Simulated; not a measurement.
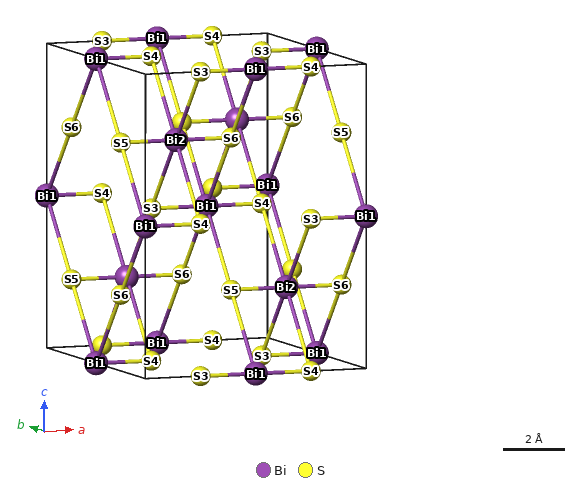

This is the input geometry for a relaxation of crystalline BiS2 (built on the random type) (coarse preliminary run). The picture is a ball-and-stick view of the conventional cell (4 times the calculation's cell), seen slightly off an axis. Lengths and directions refer to the drawn axes.

Case: random cell with space group Fddd (No. 70).

Theory: DFT PBE, scalar-relativistic, plane waves, PAW.

The input:
```yaml
crystal:
  lattice:
    - [0.0, 4.5301989624, 5.0510867645]
    - [3.8936807845, 0.0, 5.0510867645]
    - [3.8936807845, 4.5301989624, 0.0]
  atoms:
    - { symbol: Bi, position: [0.5, 0.5, 0.5] }
    - { symbol: Bi, position: [0.75, 0.75, 0.75] }
    - { symbol: S, position: [0.75, 0.25, 0.25] }
    - { symbol: S, position: [0.25, 0.75, 0.75] }
    - { symbol: S, position: [0.0, 0.5, 0.5] }
    - { symbol: S, position: [0.5, 0.0, 0.0] }
basis:
  ecutwfc: 420
kpoints:
  mp_grid: { grid: [4, 4, 4] }
hamiltonian:
  xc: pbe
scf:
  occupations: { method: gaussian, width: 0.1 }
  lower_state_search: "off"
output:
  forces: true
  stress: true
  eigenvalues: true
relax:
  adjacent_minimum: "off"
  f_tol: 0.04
  max_steps: 70
  cell: { stress_tol: 0.4 }
```

Launched with:
```bash
dft run input.yaml --threads 1 --pin off --max-ram 2560MiB --backend cpu --events-out ev --progress --plain --runs-dir out
```

**Where does the relaxation end?**

Over 21 accepted moves (26 points after the start) the energy falls by 2453 meV per atom. Largest force component: 15 eV/Å at the start, 0.0057 eV/Å at the end. Pressure: 34.99 GPa at the start and −0.11 GPa at the end. The line search rejected the trial steps at points 9, 23 of the run, counted from 0. At 3 points the geometry stayed and the basis and grid were re-selected for the new cell (energy shift of 17.5 meV per atom at most each time). The largest moves relative to the cell, 0.70 Å, are those of S3, S4, S5 and S6. S6 goes along −a. Bi stays in place. Cell: a 7.787 → 13.684 Å (+75.7 %), b 9.060 → 7.513 Å (−17.1 %), c 10.102 → 7.514 Å (−25.6 %). Volume +8.4 %. Near-neighbour distances that change, for instance: Bi1–S3 1.947 → 2.721 Å, Bi1–S5 3.392 → 2.747 Å. The space group (tolerance 0.01 Å) goes from Fddd (No. 70) to I4_1/amd (No. 141). The run took 2.8 min on 1 thread of Arm Neoverse V2, with other jobs on the host, peak memory 0.47 GiB.

The structure at the end:

```
Bi S
1.0
     0.00000    3.75631    3.75682
     6.84215    0.00000    3.75682
     6.84215    3.75631    0.00000
Bi S
2 4
Direct
  0.50000 0.50000 0.50000
  0.75000 0.75000 0.75000
  0.69884 0.30116 0.30116
  0.30116 0.69884 0.69884
  0.94884 0.55116 0.55116
  0.55116 0.94884 0.94884
```

After the run, drawn alike:

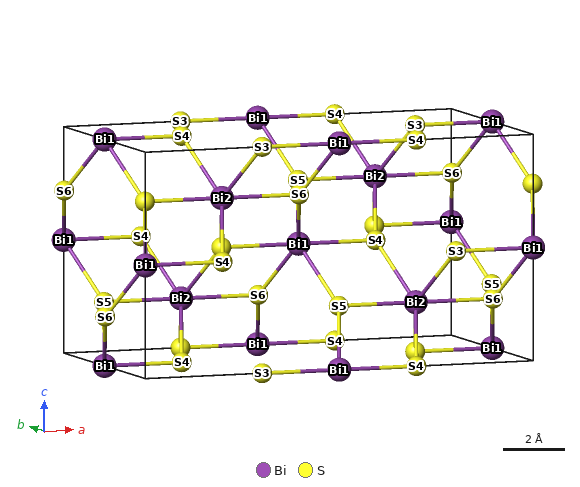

Limits of the set-up: without a dispersion correction the spacing of layers or molecules that only dispersion holds together is unreliable.
